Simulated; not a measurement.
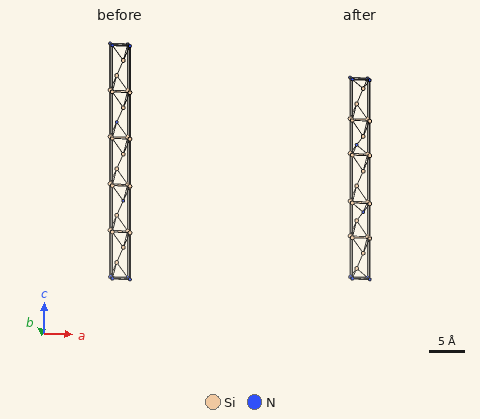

The structure of solid Si4N (a generated structure, set up in R-3m) (coarse preliminary run) before (left) and after (right) a relaxation, at one scale.

A ball-and-stick model of the conventional cell (3 times the calculation's cell), seen from a free direction. Lengths and directions refer to the drawn axes.

Theory: DFT PBE, scalar-relativistic, plane waves, PAW.

Input
```yaml
crystal:
  lattice:
    - [1.3839876, 0.79904561, 11.23185141]
    - [-1.3839876, 0.79904561, 11.23185141]
    - [0.0, -1.59809122, 11.23185141]
  atoms:
    - { symbol: Si, position: [0.39893299, 0.39893299, 0.39893299] }
    - { symbol: Si, position: [0.80019099, 0.80019099, 0.80019099] }
    - { symbol: Si, position: [0.19980901, 0.19980901, 0.19980901] }
    - { symbol: Si, position: [0.60106701, 0.60106701, 0.60106701] }
    - { symbol: "N", position: [0.0, 0.0, 0.0], spin: 1.0 }
basis:
  ecutwfc: 420
kpoints:
  mp_grid: { grid: [6, 6, 6] }
hamiltonian:
  xc: pbe
scf:
  occupations: { method: gaussian, width: 0.1 }
  lower_state_search: "off"
output:
  forces: true
  stress: true
  eigenvalues: true
  populations: true
magnetization:
  spin_polarized: true
relax:
  adjacent_minimum: "off"
  f_tol: 0.04
  max_steps: 70
  cell: { stress_tol: 0.4 }
```

Launched with:
```bash
dft run input.yaml --threads 1 --pin off --max-ram 2560MiB --backend cpu --events-out ev --progress --plain --runs-dir out
```

### Summarise the run.

The largest moves relative to the cell, 0.55 Å, are those of Si1 and Si4. Si1 goes along −c. N stays in place. Cell: a = b 2.768 → 2.739 Å (−1.1 %), c 33.696 → 28.767 Å (−14.6 %). Volume −16.4 %. Among the contacts that change: Si1–N5 2.728 → 2.072 Å, Si1–Si1 2.768 → 2.739 Å, Si1–Si2 2.791 → 2.820 Å, Si2–Si3 2.746 → 2.741 Å. The space group stays R-3m (No. 166). After 6 accepted moves (8 points after the start) the energy has fallen by 800 meV per atom. Largest force component: 1.9 eV/Å at the start, 0.0045 eV/Å at the end. Pressure: −10.44 GPa at the start and −0.19 GPa at the end. The line search rejected the trial step at point 4 of the run, counted from 0. The SCF was repeated once at an unchanged geometry on a basis and grid sized afresh for the cell, which shifted the energy by 0.7 meV per atom at most. The program noted that the starting moments weren't kept. The run may lie on a higher electronic state than the lowest, so the end point isn't shown to be the ground-state structure. The run took 2.7 min on 1 thread of Intel(R) Xeon(R) Processor @ 2.70GHz, with other jobs on the host, peak memory 0.49 GiB.
